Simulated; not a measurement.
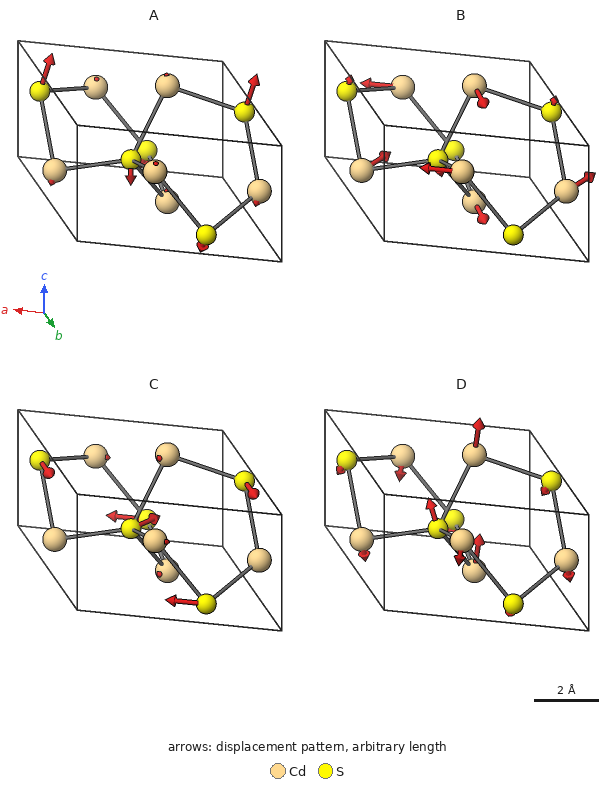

Four optical modes of solid CdS (a generated structure) at the zone centre, in no order (one member of each degenerate set). Displacements are drawn as red arrows; their common scale and sign are arbitrary. The picture is a ball-and-stick view of the cell of the calculation, seen from a free direction.

The calculation used DFT PBE, scalar-relativistic, plane waves, PAW. Set-up: plane-wave cutoff 420 eV; k-point mesh 6 × 6 × 8; occupations fixed; no spin polarisation.

Frequencies are those without the non-analytic (LO–TO) term.

### Order them from the lowest to the highest frequency (imaginary ones first).

D (47 cm⁻¹), B (130 cm⁻¹), A (208 cm⁻¹), C (238 cm⁻¹). D, E: It mainly bends the Cd–S bonds; the kinetic energy is shared as Cd 87 %, S 13 %. B, E: It stretches the shortest Cd–S bonds (2.56 Å); the kinetic energy is shared as Cd 98 %, S 2 %. A, E: The kinetic energy is shared as S 86 %, Cd 14 %. C, A₁: Atoms of one kind move against one another, with no net shift of any sublattice; the kinetic energy is shared as S 91 %, Cd 9 %.

Timing: the PBE phonon run behind this took 15 min of wall time on 4 threads of Arm Neoverse N1, with a peak memory of 3.8 GiB. Command: `dft run input.yaml --threads 4 --pin off --max-ram 8192MiB --backend cpu --events-out ev --progress --plain --runs-dir out`. The host was shared with other jobs. The program was a development build.
